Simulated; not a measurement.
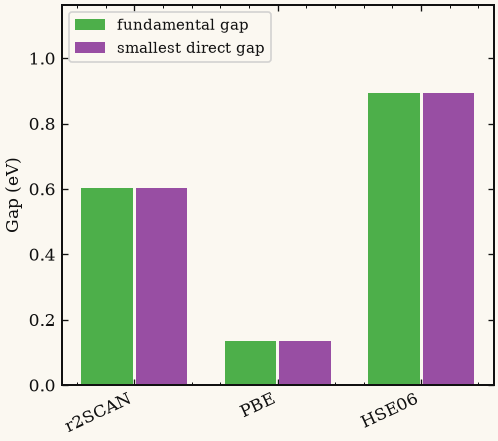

Gaps of AlIn₃As₄, space group Pmm2 (No. 25), 8 atoms in the cell, at several levels of theory on one cell (plane waves and PAW; edges over the mesh and the special points).

How does the gap depend on the level, and does its kind change?

In rising order: PBE 0.13 eV, r2SCAN 0.60 eV and HSE06 0.89 eV. It is direct at every level.

Cost: 3 timed runs behind this (inputs of 8 atoms) needed 23 s to 3 min of wall time each, on 4 threads of Arm Neoverse V2. The hosts were shared, so the times are rough. The program was a development build.
